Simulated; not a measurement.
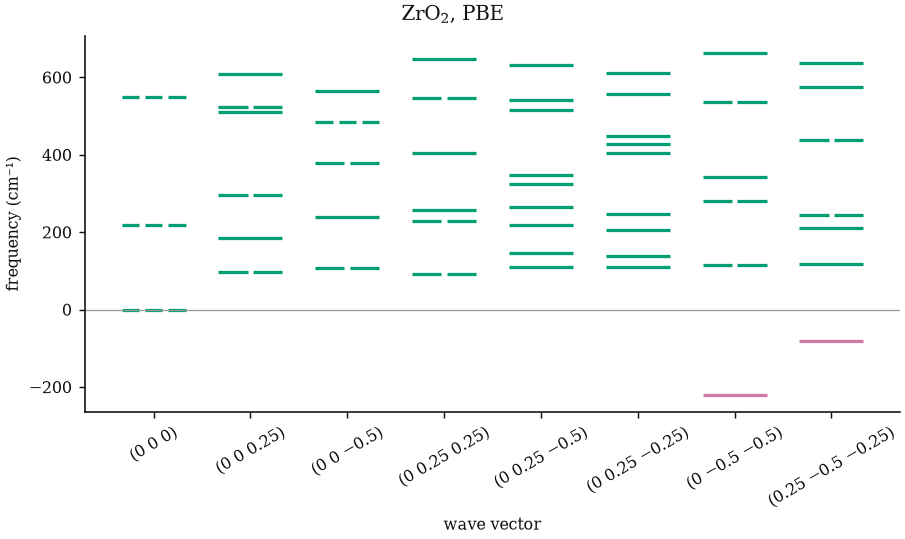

The plot gives the computed phonon frequencies at several wave vectors (in fractions of the reciprocal vectors of the given cell) for ZrO₂, space group Fm-3m (No. 225) (cell built by us, not taken from a database). Imaginary frequencies are drawn as negative.

Starting cell:
```xyz
3
Lattice="0.0000 2.5579 2.5579 2.5579 0.0000 2.5579 2.5579 2.5579 0.0000" Properties=species:S:1:pos:R:3 pbc="T T T"
Zr    0.0000    0.0000    0.0000
O     1.2790    1.2790    1.2790
O     3.8369    3.8369    3.8369
```

How it was computed, with an electronic-structure code: harmonic phonon frequencies at the irreducible points of a q mesh with atoms at rest in the given cell, q in fractions of the reciprocal cell vectors, no long-range term at q = 0, imaginary frequencies are negative, the first points where there are many; plane waves with PAW datasets. Level: PBE, no spin polarisation.

```
      setting            value
  wave cutoff           420 eV
       k mesh            8×8×8
  occupations            fixed
     pressure            0 GPa
phonon method  linear response
       q mesh            4×4×4
```

What do the frequencies say about stability?

Two modes are imaginary at (0 −0.5 −0.5) and (0.25 −0.5 −0.25), the softest at 220.4i cm⁻¹, so the structure is dynamically unstable.

What is the highest frequency?

The highest mode among the wave vectors computed lies at 662.7 cm⁻¹, at (0 −0.5 −0.5) (at the zone centre itself the field of polar modes is left out).

Keep in mind: vibrations at or below zero.

Run time: the PBE phonon run behind this took 8.7 min of wall time on one thread of Arm Neoverse N1, with a peak memory of 0.91 GiB. Command: `dft run input.yaml --threads 1 --pin off --max-ram 2048MiB --backend cpu --events-out ev --progress --plain --runs-dir out`. The host was shared, so the time is rough. The program was a development build.
